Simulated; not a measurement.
# Density-of-states calculation, with input and output: NaGdSe2 (part 1 of 2)

NaGdSe2 (4 atoms in the cell), computed with DFT PBE+U, spin-orbit coupling, plane waves, PAW, Ueff = 6 eV on Gd f.

The structure was built on a prototype by a generator; it need not be a known phase.

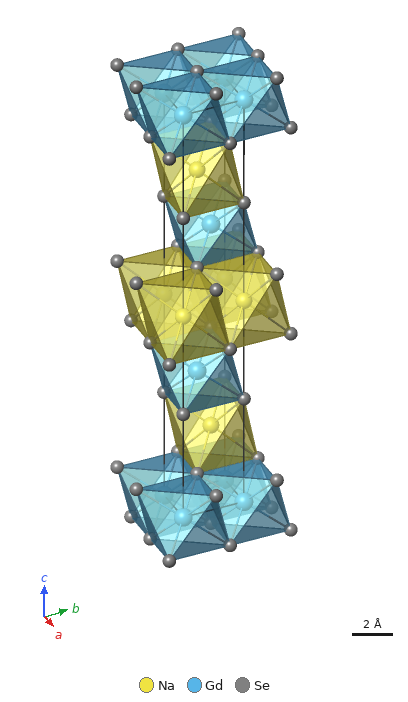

**Figure 1.** The structure as given in the input (polyhedral view of the cell 3 times as large as that of the calculation, set on its symmetry axes, seen slightly off an axis; polyhedra are completed across the faces of the cell).

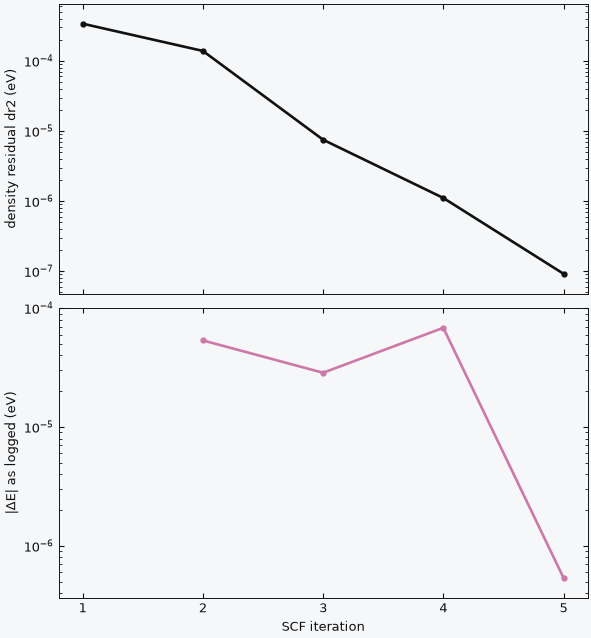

**Figure 2.** Convergence of the self-consistent field: density residual dr2 and size of the energy change against the SCF iteration. The residual falls at every step.

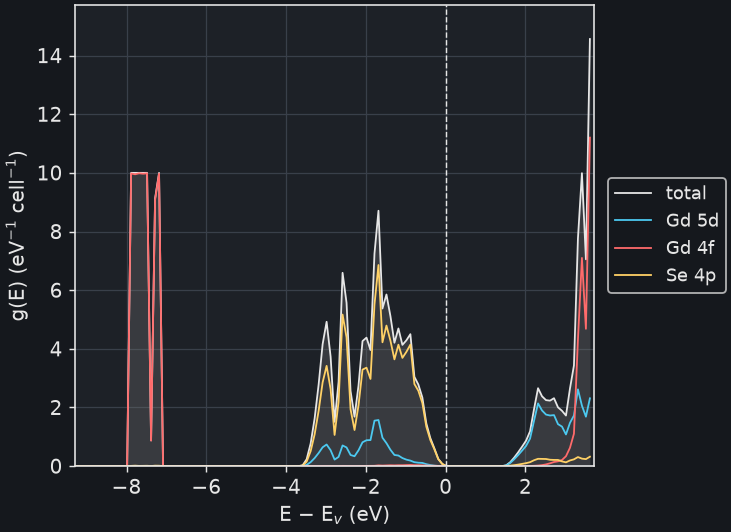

**Figure 3.** Density of states (projected on Löwdin-orthogonalised atomic shells), with energies from the valence-band top. There is a gap of 1.43 eV on the k-point mesh.

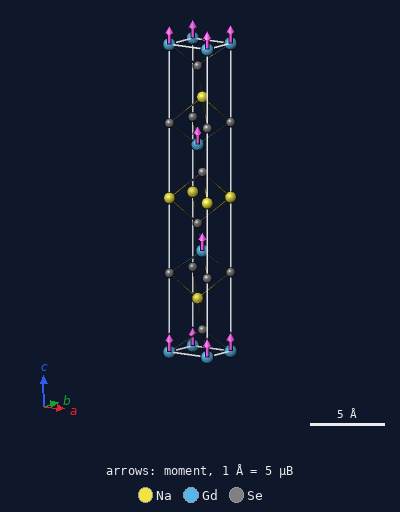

**Figure 4.** Magnetic moments of the sites as pink arrows (ball-and-stick view of the cell 3 times as large as that of the calculation, set on its symmetry axes, seen slightly off an axis); small moments hardly show. Site moments: Gd2 (6.68 μB). They are counted near the atoms and needn't add up to the moment of the cell. Atoms are counted from 1 in the order of the input.

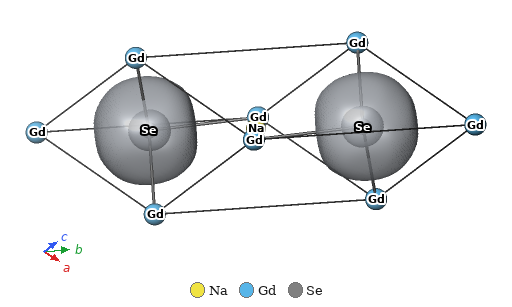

**Figure 5.** Isosurface of the ELF at 0.65 (grey), seen slightly off an axis. Only the valence region is drawn (cores and ρ < 0.01 e/Å³ removed). Sticks mark near contacts. The outline is the calculation cell. Values along some short contacts: Gd–Se (2.91 Å): the ELF peaks at about 0.80 in the valence shell of Se, 0.9 Å from its nucleus, and drops to about 0.15 between the two atoms. Na–Se (3.07 Å): the ELF is about 0.55 at the midpoint (ionic bonding with no shared pair). In a PAW calculation such maps are meaningful between the atoms, not at the nuclei.

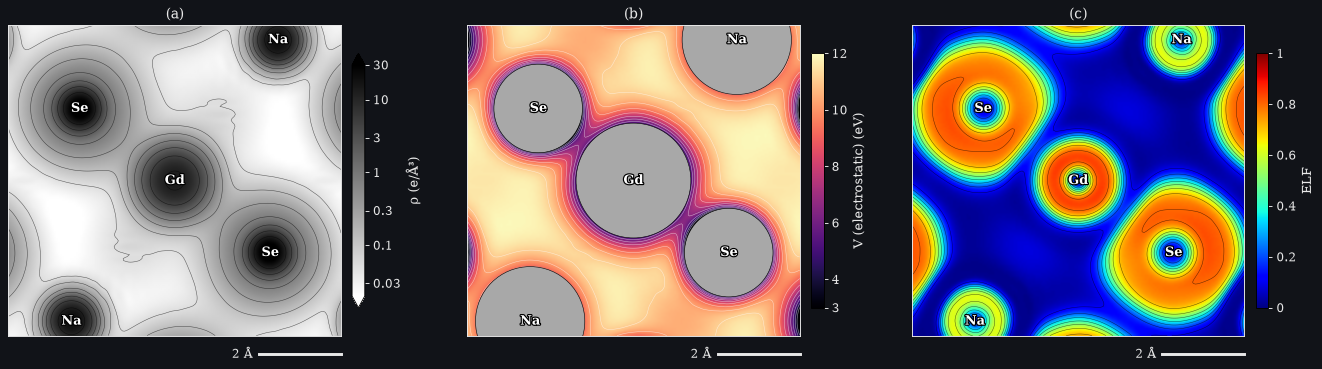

**Figure 6.** (a) valence pseudo-density; (b) electrostatic potential energy of an electron; (c) ELF on the (11̄0) plane of the calculation cell. Grey discs, where drawn, cover atomic cores. Atoms in the plane: Na, Gd and Se. Gd–Se (2.91 Å): the density is about 0.27 e/Å³ at the midpoint; the ELF peaks at about 0.80 in the valence shell of Se, 0.9 Å from its nucleus, and drops to about 0.15 between the two atoms. Away from the nuclei the density in this plane falls to 0.02 e/Å³ at its lowest. The strong features right at Na and Gd lie inside the PAW spheres (semicore, d or f shells) and say nothing about bonding. Outside the cores the potential energy rises away from the atoms and is highest about 2.2 Å from the nearest atoms; outside the discs it spans about 9 eV, and its zero is arbitrary.

These pictures come from the run below.

The input:
```yaml
crystal:
  lattice:
    - [2.0966372891, 1.2104941032, 7.0064834933]
    - [-2.0966372891, 1.2104941032, 7.0064834933]
    - [0.0, -2.4209882065, 7.0064834933]
  atoms:
    - { symbol: Na, position: [0.5, 0.5, 0.5] }
    - { symbol: Gd, position: [0.0, 0.0, 0.0], spin: 7.0, spin_axis: [0.0, 0.0, 1.0] }
    - { symbol: Se, position: [0.2561390924, 0.2561390924, 0.2561390924] }
    - { symbol: Se, position: [0.7438609076, 0.7438609076, 0.7438609076] }
basis:
  ecutwfc: 420
  ecutrho_ratio: 4
kpoints:
  mp_grid: { grid: [6, 6, 6] }
hamiltonian:
  xc: pbe
  hubbard: { sites: [{ species: Gd, l: f, u_eff: 6.0 }] }
scf:
  occupations: { method: gaussian, width: 0.05 }
  lower_state_search: "off"
output:
  forces: true
  stress: true
  eigenvalues: true
  populations: true
  hubbard: { sites: [{ species: Gd, l: f }] }
  dos: { projected: true, de: 0.02 }
  write_density: true
  write_potential: true
  elf: true
  volumetric_format: npy
magnetization:
  noncollinear: true
  spin_orbit: true
checkpoint:
  read: start.run
  write: ck
  compress: false
  write_wavefunctions: false
  write_every: 100000
```

Command:
```bash
dft run input.yaml --threads 2 --pin off --max-ram 2662MiB --backend cpu --events-out ev --progress --plain --runs-dir out
```

Log:
```
Warning: output.stress: scf.convergence.dr2_threshold = 1e-7 eV (the SCF's general default) is looser than the 4e-10 eV advised for a printed stress (1e-10 eV for each atom of the cell: 4). What an SCF threshold leaves in a stress goes as its square root, and in the free energy as the threshold itself, and one threshold admits the most on a small cell: of the crystals measured, under no hybrid functional and no lock of the moments, on runs that ended without the residual-converged pass, on stresses that held no estimate of that error, the worst erred by over 100 MPa in a component at 1e-7 eV an atom and by under 5 at 1e-10. Set scf.convergence.dr2_threshold to 4e-10 eV or tighter. The threshold is an SCF's pass mark: one that does not reach it within its budget of iterations ends unconverged, or closes short of it on a stop that the run arms, and scf.convergence.dr2_threshold's page says what that costs each kind of run
basis.fft_grid_basis auto: the FFT boxes are laid along the combinations [[1, -1, 0], [0, 1, 0], [0, -1, 1]] of the cell's own vectors, 4.193, 7.413 and 4.193 Å long. The dense box has 30×50×30 points. Along the cell's own vectors, as sized, it would have 50×50×50, 2.78 times as many. Of the 6 symmetry operations that the crystal satisfies within crystal.symmetry.tolerance (time reversal apart; of a slab, those that keep its plane) the dense box along the cell's own vectors carries 6, and the one as laid loses 4 of those. basis.fft_grid_basis: typed keeps the cell's own vectors: state it where this run's energies or levels are differenced outside the engine with another run's, or held beside a run that keeps those vectors. Those combinations have planes normal to reciprocal vector 3, as the cell's own vectors have. Each planar average written beside output.write_density, output.write_potential has a row for each plane of the box: 30. The volumetric files lie along those combinations, not along the cell's own vectors: a cube or XSF file states them, and fields.json those of NumPy files.
Na: projections on atomic orbitals take those of the free atom [He] 2s2 2p6 3s1, of charge +0.00 (hamiltonian.pseudopotentials.projection_atoms); the dataset's partial waves leave at most 1.9e-11 of an orbital's norm unspanned inside its sphere
Gd: projections on atomic orbitals take those of the free atom [Kr 4d10] 4f7 5s2 5p6 5d1 6s2, of charge +0.00 (hamiltonian.pseudopotentials.projection_atoms); the dataset's partial waves leave at most 3.2e-4 of an orbital's norm unspanned inside its sphere
Se: projections on atomic orbitals take those of the free atom [Ar] 3d10 4s2 4p4, of charge +0.00 (hamiltonian.pseudopotentials.projection_atoms); the dataset's partial waves leave at most 1.8e-9 of an orbital's norm unspanned inside its sphere
Engine: dft, aarch64-unknown-linux-gnu
Pseudopotentials: kind: paw_fr
Pseudopotential: Na, paw_fr, valence charge 9, recommended cutoff 420 eV (normal), Na.paw#standard-fr
Pseudopotential: Gd, paw_fr, valence charge 18, recommended cutoff 420 eV (normal), Gd.paw#standard-fr
Pseudopotential: Se, paw_fr, valence charge 16, recommended cutoff 420 eV (normal), Se.paw#standard-fr
Functional definition: PBE
  parameter kappa = 0.804
  parameter beta = 0.06672455060314922
  exchange = pbe_x(kappa = kappa, mu = beta*pi^2/3)
  correlation = pbe_c(beta = beta)
Crystal: 4 atoms, lattice volume = 106.693 Å³
Basis set: ecut = 420 eV, 2057 PW (Γ), FFT grids on a1−a2, a2, −a2+a3, exchange–correlation on 60×100×60 points (8 copies of the dense FFT grid, shifted against one another)
Bands: 72, of which v1, the nominal top of the filled ones, is band 59 counted from 1 (58 counted from 0)
Symmetry: 6 space group operations + 6 with time reversal
Magnetic group: BNS 166.101 (UNI 1331), of the structure as read, at distance tolerance 4.7e-5 Å
k-points: 32 of 216 (time reversal used)
Projection manifold: j_resolved (fully-relativistic pseudo-atomic orbitals)
Non-local potential: Na, projectors of the file, l = 0: 3, l = 1: 4, l = 2: 2
Non-local potential: Gd, projectors of the file, l = 0: 3, l = 1: 4, l = 2: 4, l = 3: 6
Non-local potential: Se, projectors of the file, l = 0: 2, l = 1: 4, l = 2: 6, l = 3: 2
PAW form: soft (Blöchl's): semilocal exchange-correlation on the pseudo side does not see the compensation charge
PAW one-centre angular grid: Na, 110 points (default); XC on 185 of its mesh's 2595 points in the sphere
PAW one-centre angular grid: Gd, 590 points (default); XC on 64 Gauss nodes
PAW one-centre angular grid: Se, 590 points (default); XC on 96 Gauss nodes
Initial density: read from a saved state, or passed on in memory by an earlier SCF of this step, an earlier step, the calling program or the single point that the run made first
Stability of the state it starts from, as read at its close in the noncollinear treatment: not read negative (Ritz values of 1 − χ₀K, real part plus size of imaginary part, from 0.42 to 0.78, by its mixing steps under the symmetry group of the SCF that read it)
Starting moments: Σ|m| = 7 μB on 1 of 4 sites; this step starts from the density that it was given
Initial wavefunctions: pseudopotential atomic-orbital guess
Functional: x = pbe(κ = 0.804, μ = 0.2195149727645171), c = pbe(β = 0.06672455060314922)
iter 1 solved again at ethr=5.50e-7 eV; its pass at ethr=3.10e-3 eV (dr2=3.24e-4 eV) is discarded
```

Cost: the PBE+U single point with spin-orbit coupling behind this (4 atoms in its input) took 51 s on 2 threads of Arm Neoverse V2, with a peak memory of 1.2 GiB. The host was shared, and the program was a development build.
